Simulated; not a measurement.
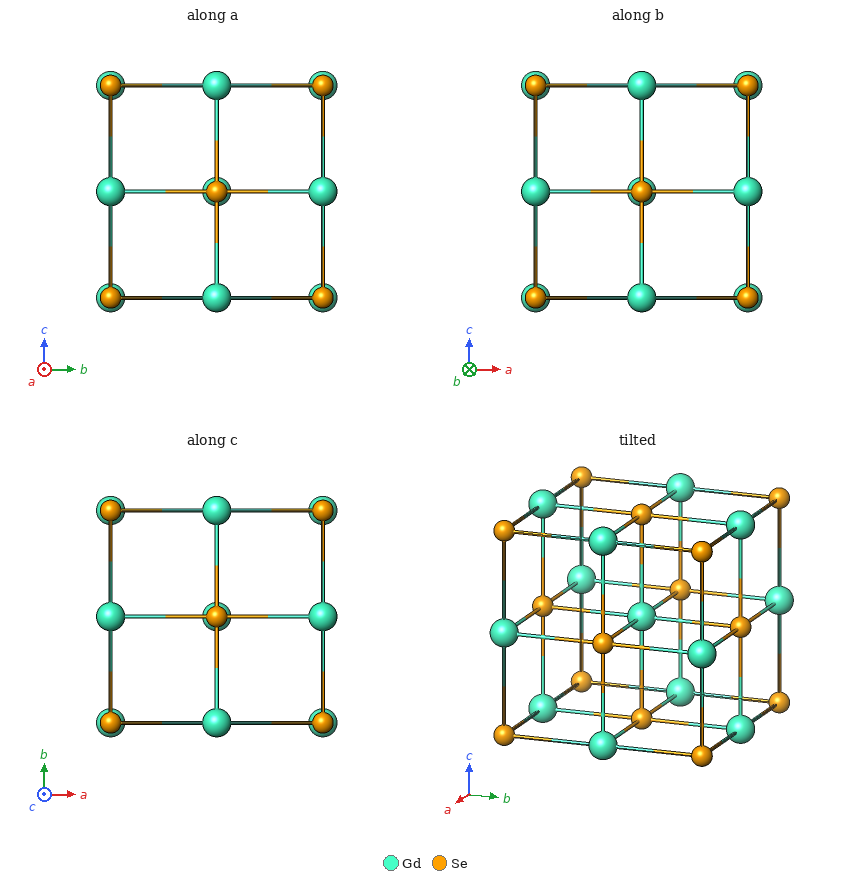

The figure gives a ball-and-stick picture of the atoms, viewed along the a axis, along the b axis, along the c axis and slightly off an axis. Thin lines show the conventional unit cell, with boundary atoms drawn in all their periodic places.

Lattice parameters: a = 5.8551 Å, b = 5.8551 Å, c = 5.8551 Å, α = 90.000°, β = 90.000°, γ = 90.000°.

**Convert the drawing into a CIF in P1 with every atom of the cell.**

```cif
data_structure
_symmetry_space_group_name_H-M 'P 1'
_symmetry_Int_Tables_number 1
_cell_length_a 5.8551
_cell_length_b 5.8551
_cell_length_c 5.8551
_cell_angle_alpha 90.000
_cell_angle_beta 90.000
_cell_angle_gamma 90.000
_cell_volume 200.73
loop_
_atom_site_label
_atom_site_type_symbol
_atom_site_fract_x
_atom_site_fract_y
_atom_site_fract_z
_atom_site_occupancy
Gd1 Gd 0.5000 0.0000 0.0000 1
Se1 Se 0.0000 0.0000 0.0000 1
Gd2 Gd 0.5000 0.5000 0.5000 1
Se2 Se 0.0000 0.5000 0.5000 1
Gd3 Gd 0.0000 0.0000 0.5000 1
Se3 Se 0.5000 0.0000 0.5000 1
Gd4 Gd 0.0000 0.5000 0.0000 1
Se4 Se 0.5000 0.5000 0.0000 1
```

Provenance: a structure type known for this compound. The cell was then strained or its atoms displaced on purpose. An electronic-structure calculation with the program was run on it.

A run of the PBE single point behind this (2 atoms in its input) needed 4.7 s (wall time) on 2 threads of Intel Xeon 6975P-C (Granite Rapids), with a peak memory of 0.47 GiB. Launch command: `dft run input.yaml --threads 2 --pin off --max-ram 3072MiB --backend cpu --events-out ev --progress --plain --runs-dir out`. The host was shared, and the program was a development build.
